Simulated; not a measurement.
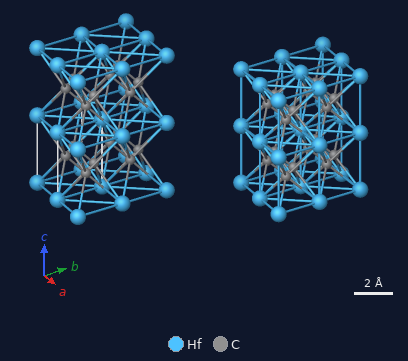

Two geometries of a crystal of HfC$_{2}$ (a generated structure, set up in P6/mmm) (coarse preliminary run), drawn at one scale. One is the start of a relaxation, the other its converged end. A ball-and-stick model of the cell of the calculation, repeated 2 × 2 × 2 with one cell outlined, seen slightly off an axis.

Method: DFT PBE, scalar-relativistic, plane waves, PAW. Settings: plane-wave cutoff 420 eV; k-point mesh 6 × 6 × 4; occupations gaussian; smearing width 0.1 eV; no spin polarisation; cell and atoms relaxed; force threshold 0.04 eV/Å; at most 70 steps.

Q: Which geometry has the lower energy?

A: The right one is the relaxed one. No atom moves by more than 0.005 Å relative to the cell. Cell: a = b 3.568 → 3.278 Å (−8.1 %), c 3.773 → 3.179 Å (−15.7 %). Volume −28.9 %. Near-neighbour distances that change, for instance: Hf–Hf 3.773 → 3.179 Å, C–Hf 2.793 → 2.472 Å, Hf–Hf 3.568 → 3.278 Å. Bond angles that change, for instance: Hf–C–Hf 85.0° → 80.0°, Hf–C–Hf 79.4° → 83.1°. The space group stays P6/mmm (No. 191). After 5 accepted moves (7 points after the start) the energy has fallen by 676 meV per atom. All forces vanish by symmetry, so only the cell relaxes. The pressure goes from −36.41 to −0.33 GPa. The line search rejected the trial step at point 5 of the run, counted from 0. The SCF was repeated once at an unchanged geometry on a basis and grid sized afresh for the cell, which shifted the energy by 1.9 meV per atom at most.

Limits of the set-up: the k-point mesh may be coarse for a cell with partly filled bands.

Cost: the PBE cell relaxation behind this (3 atoms in its input) needed 25 s of wall time on one thread of Intel Xeon at 2.5 GHz (Skylake/Cascade Lake), with a peak memory of 0.34 GiB. Launch command: `dft run input.yaml --threads 1 --pin off --max-ram 2560MiB --backend cpu --events-out ev --progress --plain --runs-dir out`. The host was shared, and the program was a development build.
